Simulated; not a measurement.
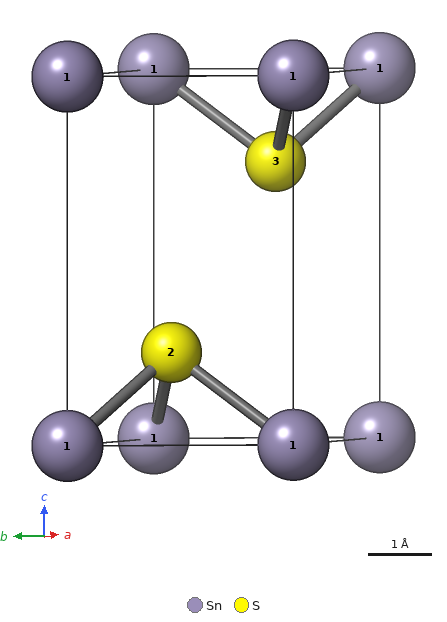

The input geometry (ball-and-stick view of the cell of the calculation, seen at an oblique angle; atoms are numbered from 1 in the order of the input). Near neighbours in the crystal (not all of them lie inside the picture): Sn has 6 S at 2.57 Å; S has 3 Sn at 2.57 Å.

# SnS$_{2}$: band-structure calculation (part 1 of 2)

SnS$_{2}$ (P-3m1, 3 atoms in the cell), computed with DFT, HSE06, plane waves, PAW, no spin polarisation (unnamed code).

The structure was built on a prototype by a generator. The geometry comes from this level: r2scan-rvv10 (a point of a series of strains). It belongs to a series of runs on one base structure; here: epitaxial_xy strain +0.3%. Figures and captions count atoms from 1; the log counts them from 0 in places.

Output:
```
Warning: output.stress: scf.convergence.dr2_threshold = 1e-7 eV (the SCF's general default) is looser than the 3e-10 eV advised for a printed stress (1e-10 eV for each atom of the cell: 3). What an SCF threshold leaves in a stress goes as its square root, and in the free energy as the threshold itself, and one threshold admits the most on a small cell: of the crystals measured, under no hybrid functional and no lock of the moments, on runs that ended without the residual-converged pass, on stresses that held no estimate of that error, the worst erred by over 100 MPa in a component at 1e-7 eV an atom and by under 5 at 1e-10. Set scf.convergence.dr2_threshold to 3e-10 eV or tighter. The threshold is an SCF's pass mark: one that does not reach it within its budget of iterations ends unconverged, or closes short of it on a stop that the run arms, and scf.convergence.dr2_threshold's page says what that costs each kind of run
Warning: output.stress: scf.exx.energy_threshold = 1e-6 eV is looser than the 3e-8 eV advised for a stress under a hybrid functional (1e-8 eV for each atom of the cell: 3). Every SCF of the exchange loop can meet its threshold on dr2 while the loop round them stops early: no threshold on dr2 bounds what that leaves in the stress. Set scf.exx.energy_threshold to 3e-8 eV or tighter. The threshold is the loop's pass mark: a loop that does not reach it within its budget of cycles ends unconverged, and scf.exx.energy_threshold's page has the law
scf.n_extra_bands = 4 over 13 filled bands (N_el = 26.0): the run solves 17 bands
Engine: dft, aarch64-unknown-linux-gnu
Pseudopotentials: kind: paw
Pseudopotential: Sn, paw, valence charge 14, recommended cutoff 420 eV (normal), Sn.paw
Pseudopotential: S, paw, valence charge 6, recommended cutoff 420 eV (normal), S.paw
Functional definition: HSE06
  parameter a = 0.25
  parameter omega = 0.11/bohr
  exchange = pbe_x - a*pbe_x_sr(omega) + a*exact_x_sr(omega)
  correlation = pbe_c
davidson cushion auto → on  (no smearing: the cushion is to keep the highest requested band from converging to the state above it; pin scf.eigensolver.cushion to override)
Crystal: 3 atoms, lattice volume = 69.554 Å³
Basis set: ecut = 420 eV, 1363 PW (Γ), exchange–correlation on 50×50×80 points (8 copies of the dense FFT grid, shifted against one another)
Bands: 17, of which v1, the nominal top of the filled ones, is band 13 counted from 1 (12 counted from 0)
Symmetry: 12 space group operations
Space group: P-3m1 (ITA 164), of the structure as read, at distance tolerance 4.1e-5 Å
k-points: 24 of 144
Non-local potential: Sn, projectors of the file, l = 0: 2, l = 1: 2, l = 2: 2, l = 3: 2
Non-local potential: S, projectors of the file, l = 0: 2, l = 1: 2, l = 2: 2
PAW form: soft (Blöchl's): semilocal exchange-correlation on the pseudo side does not see the compensation charge
PAW frozen core: Sn, regenerated for the run's functional, and the local potential with it (the file was generated under x = pbe(κ = 0.804, μ = 0.2195149727645171), c = pbe(β = 0.06672455060314922))
PAW frozen core: S, regenerated for the run's functional, and the local potential with it (the file was generated under x = pbe(κ = 0.804, μ = 0.2195149727645171), c = pbe(β = 0.06672455060314922))
PAW one-centre angular grid: Sn, 590 points (default); XC on 64 Gauss nodes
PAW one-centre angular grid: S, 110 points (default); XC on 64 Gauss nodes
Initial density: superposition of atomic densities (neutral atoms: chi_scale 0, normalization atom), corrected by the library's trained network
Initial wavefunctions: pseudopotential atomic-orbital guess
Functional: x = pbe(κ = 0.804, μ = 0.2195149727645171), c = pbe(β = 0.06672455060314922), warm-up for x = pbe(κ = 0.804, μ = 0.2195149727645171) + 0.25 (exact − pbe) at short range (hse, ω = 0.20786987370883472 Å⁻¹), c = pbe(β = 0.06672455060314922); HSE06 as pw.x's `hse` composes it (authors' and Libxc's form: `xc: wpbeh`)
SCF iter   1: F=—  HF=-7829.428033 eV  |F-HF|=—  |Δ(HF+E_count)|=         —  Δρ=1.30e-3  dr2=9.80e-4  ethr=1.77e-3  ⟨swp⟩=8.0  Hψ=1930  notcnv=0
preconditioner: auto → none  [insulator: Δε(μ)=1.452 eV  Ē_g=16.066 eV  n_scr=22 (ndim 8)  ℏωp=22.7 eV  f_vac=0.027]
SCF iter   2: F=—  HF=-7829.428632 eV  |F-HF|=—  |Δ(HF+E_count)|=   5.98e-4  Δρ=6.12e-4  dr2=2.23e-4  ethr=3.77e-6  ⟨swp⟩=6.0  Hψ=1643  notcnv=0  defer=8
SCF iter   3: F=-7829.428741 eV  HF=-7829.428737 eV  |F-HF|=4.31e-6  |Δ(HF+E_count)|=   1.05e-4  Δρ=3.51e-4  dr2=8.52e-5  ethr=8.57e-7  ⟨swp⟩=4.0  Hψ=1183  notcnv=0
SCF 1 stopped early in 3 iterations: F = -7829.428741 eV  dr2 = 8.52e-5
  greatest PAW one-centre occupation: 0.993 electrons in one spin orbital (limit 2), on the Sn atom at site 0 (counted from 0), in its partial waves of l = 2
Initial density: handed on by an earlier stage of this run
Initial wavefunctions: those handed on with the density
Functional: x = pbe(κ = 0.804, μ = 0.2195149727645171) + 0.25 (exact − pbe) at short range (hse, ω = 0.20786987370883472 Å⁻¹), c = pbe(β = 0.06672455060314922); HSE06 as pw.x's `hse` composes it (authors' and Libxc's form: `xc: wpbeh`)
Exchange kernel: α = 0.2500, screened, ω = 0.2079 Å⁻¹, Wigner–Seitz truncation, v(0) = 1046.3847 eV·Å³, q-mesh 6×6×4, nearest image of the exchange supercell L = 22.04 Å, pair-density grid 15×15×25, without the augmentation charges, whose exchange is taken in its separable form by FFT convolution over the k-point mesh (sized by the pseudopotential files, 24×24×40 at the most), smooth part of the exact exchange by density-matrix convolution
Frozen-core exchange: fock
SCF iter   1: F=—  HF=-7834.661062 eV  |F-HF|=—  |Δ(HF+E_count)|=         —  Δρ=6.13e-3  dr2=1.80e-2  ethr=3.28e-6  ⟨swp⟩=7.8  Hψ=2184  notcnv=0
preconditioner: auto → none  [insulator: Δε(μ)=2.323 eV  Ē_g=18.119 eV  n_scr=22 (ndim 8)  ℏωp=22.7 eV  f_vac=0.027]
SCF iter   2: F=—  HF=-7834.656606 eV  |F-HF|=—  |Δ(HF+E_count)|=   4.46e-3  Δρ=2.69e-3  dr2=4.26e-3  ethr=3.28e-6  ⟨swp⟩=5.0  Hψ=1554  notcnv=0
SCF iter   3: F=—  HF=-7834.665268 eV  |F-HF|=—  |Δ(HF+E_count)|=   8.66e-3  Δρ=1.65e-3  dr2=2.47e-3  ethr=3.28e-6  ⟨swp⟩=5.0  Hψ=1473  notcnv=0
iter 4 solved again at ethr=4.87e-8 eV; its pass at ethr=3.28e-6 eV (dr2=1.27e-5 eV) is discarded
SCF iter   4: F=—  HF=-7834.664587 eV  |F-HF|=—  |Δ(HF+E_count)|=   6.81e-4  Δρ=1.40e-4  dr2=4.27e-5  ethr=4.87e-8  ⟨swp⟩=3.7  Hψ=2314  notcnv=0
SCF iter   5: F=—  HF=-7834.664776 eV  |F-HF|=—  |Δ(HF+E_count)|=   1.89e-4  Δρ=1.79e-4  dr2=4.13e-5  ethr=4.87e-8  ⟨swp⟩=5.1  Hψ=1510  notcnv=0
SCF iter   6: F=-7834.664764 eV  HF=-7834.664764 eV  |F-HF|=5.92e-7  |Δ(HF+E_count)|=   1.14e-5  Δρ=2.09e-5  dr2=2.30e-6  ethr=4.87e-8  ⟨swp⟩=4.2  Hψ=1271  notcnv=0
SCF 2 stopped early in 6 iterations: F = -7834.664764 eV  dr2 = 2.30e-6
  Residual-converged pass: ⟨swp⟩=4.0  Hψ=1293  notcnv=0  max |occ|·‖R‖ = 6.5e-6 eV (tolerance 6.7e-6 eV)  dr2=2.32e-6  dr2_onsite=1.45e-8  max |Δocc| = 0.0e0
hybrid outer 1: dexx = +1.039e-2 eV, tail = 4.39e-5 eV
Exchange kernel: α = 0.2500, screened, ω = 0.2079 Å⁻¹, Wigner–Seitz truncation, v(0) = 1046.3847 eV·Å³, q-mesh 6×6×4, nearest image of the exchange supercell L = 22.04 Å, pair-density grid 15×15×25, without the augmentation charges, whose exchange is taken in its separable form by FFT convolution over the k-point mesh (sized by the pseudopotential files, 24×24×40 at the most), smooth part of the exact exchange by density-matrix convolution
Frozen-core exchange: fock
SCF iter   1: F=—  HF=-7834.664575 eV  |F-HF|=—  |Δ(HF+E_count)|=         —  Δρ=1.98e-5  dr2=2.23e-7  ethr=8.44e-7  ⟨swp⟩=3.6  Hψ=978  notcnv=0
preconditioner: auto → none  [insulator: Δε(μ)=2.345 eV  Ē_g=18.160 eV  n_scr=22 (ndim 8)  ℏωp=22.7 eV  f_vac=0.027]
SCF iter   2: F=—  HF=-7834.664576 eV  |F-HF|=—  |Δ(HF+E_count)|=   7.58e-7  Δρ=1.45e-5  dr2=1.20e-7  ethr=6.59e-10  ⟨swp⟩=6.1  Hψ=1837  notcnv=0  defer=27
SCF iter   3: F=—  HF=-7834.664576 eV  |F-HF|=—  |Δ(HF+E_count)|=   2.62e-8  Δρ=5.64e-6  dr2=1.02e-8  ethr=4.26e-10  ⟨swp⟩=3.9  Hψ=1118  notcnv=0
SCF iter   4: F=—  HF=-7834.664576 eV  |F-HF|=—  |Δ(HF+E_count)|=   2.76e-8  Δρ=1.92e-6  dr2=1.88e-9  ethr=2.79e-11  ⟨swp⟩=5.5  Hψ=1450  notcnv=0  defer=5
SCF iter   5: F=-7834.664576 eV  HF=-7834.664576 eV  |F-HF|=4.09e-11  |Δ(HF+E_count)|=  5.00e-10  Δρ=2.32e-7  dr2=8.09e-11  ethr=6.56e-12  ⟨swp⟩=3.0  Hψ=1023  notcnv=0
SCF 3 converged in 5 iterations: F = -7834.664576 eV  dr2 = 8.09e-11
  Residual-converged pass: ⟨swp⟩=3.0  Hψ=1075  notcnv=0  max |occ|·‖R‖ = 5.2e-7 eV (tolerance 5.4e-7 eV)  dr2=8.30e-11  dr2_onsite=1.83e-11  max |Δocc| = 0.0e0
```

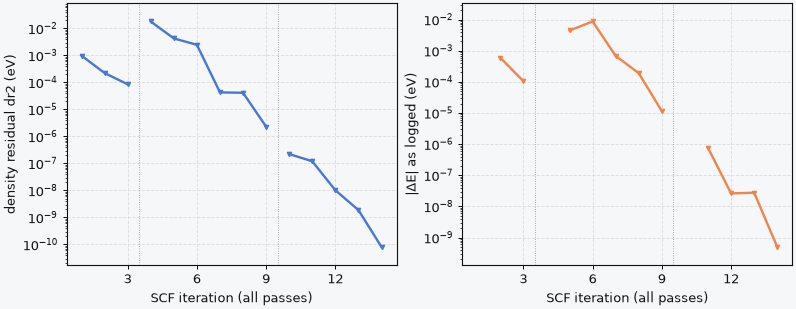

Convergence of the self-consistent field: density residual dr2 and size of the energy change against the SCF iteration. The run starts with a semilocal functional; after that each stretch between dotted lines is one SCF of the hybrid functional between two exact rebuilds of the exchange operator by the outer loop. Early passes are stopped at a loose threshold. The passes take 3, 6 and 5 iterations.

```
hybrid outer 2: dexx = +3.287e-7 eV, tail = 6.48e-9 eV, Δε = 3.34e-3 eV (about 7.63e-5 eV left of the loop's levels), ΔF = 1.50e-3 eV/Å (tail 3.76e-4)
the search or the solves at the SCF's close seem to have found levels that the self-consistency loop had missed (the run counts 1). By its estimate they hold under 1e-12 electrons; where the run keeps them, the occupations were computed again with them
NSCF: frozen V_eff on 9 k-points
hybrid SCF converged: 2 outer / 11 inner (+3 warm-up), last move |dexx| = 3.29e-7 eV, tail = 6.48e-9 eV
Stability not checked: this state was not tested for a lower state beside it, because the functional holds exact exchange (a hybrid, or Hartree-Fock), whose exchange loop this test does not read (fock_operator; see scf.lower_state_search)
Free energy (F): -7834.664576 eV
Frozen-core exchange: fock
Harris-Foulkes:  -7834.664576 eV  (|F-HF|=4.09e-11)
Internal energy: -7834.664576 eV  (E = F + TS)
E sigma→0 (E₀):  -7834.664576 eV
Fermi energy:    5.544496 eV
--- Per-component energies (eV) ---
  E_band       = -169.310103
  E_kinetic    = 399.197743
  E_local      = -1631.119653  (includes V_loc(G=0)·N_el)
  E_nonlocal   = 25.985953
  E_hartree    = 861.945959
  E_xc         = -454.460759
  E_vxc        = -215.305763  (∫ρ·V_xc dr)
  E_exx        = -59.106290  (= α·E_x^exact, valence–valence)
  E_paw        = -5410.655022  (= ΣΔE_a)
  E_vpaw       = -353.747720  (= ΣTr[D̂ρ^β])
  E_aug_tail   = 0.000003  (compensation charges beyond the density's cutoff)
  E_ewald      = -1566.524687
  E_core_change = 0.072176  (= ΣΔE_core)
  E_smearing   = -0.000000  (= −TS)
  E_closure    = 0.000000  (closes the sum)
  Σ components = -7834.664576   (vs F -7834.664576, Δ=0.00e0)
--- Forces (eV/Å), atoms counted from 1 ---
  atom   1  Sn    -0.00000000    -0.00000000     0.00000000
  atom   2  S     -0.00000000     0.00000000    -0.26648010
  atom   3  S      0.00000000    -0.00000000     0.26648010
  max |Σ_I F_I| component: 1.11e-16 eV/Å
--- Stress (GPa, compression-positive) ---
       -0.679770       0.000000       0.000000
        0.000000      -0.679770       0.000000
        0.000000       0.000000      -0.112250
  P = ⅓ Tr σ = -0.4906 GPa (-4.906 kbar)
--- Band table (eV; the first three rows and the last of 24) ---
  k-point 0: bands = ["-17.3164", "-17.3164", "-17.2489", "-17.2246", "-17.2246", "-9.4882", "-7.3192", "-0.3528", "4.8724", "4.8724", "5.2155", "5.2155", "5.5445", "8.3732", "10.1154", "12.0425", "12.0425"]
  k-point 1: bands = ["-17.3164", "-17.3164", "-17.2488", "-17.2247", "-17.2247", "-9.4127", "-7.4886", "0.1173", "4.5840", "4.8276", "4.8276", "5.2816", "5.2816", "9.0174", "10.1557", "11.9143", "11.9143"]
  k-point 2: bands = ["-17.3164", "-17.3164", "-17.2487", "-17.2247", "-17.2247", "-9.3254", "-7.6642", "0.7410", "3.6399", "4.7930", "4.7930", "5.3377", "5.3377", "9.4962", "10.1880", "11.7936", "11.7936"]
  k-point 23: bands = ["-17.3482", "-17.3482", "-17.2189", "-17.2189", "-17.1990", "-6.8671", "-6.8671", "-1.9799", "1.2530", "1.2530", "1.8130", "5.2007", "5.2007", "9.6238", "12.1238", "12.1238", "13.9564"]
```

Cost: the HSE06 single point behind this (3 atoms in its input) took 46 s of wall time on 4 threads of Arm Neoverse V2. The command was `dft run input.yaml --threads 4 --pin off --max-ram 3686MiB --backend cpu --events-out ev --progress --plain --runs-dir out`. The host was shared, and the unnamed code was a development build.
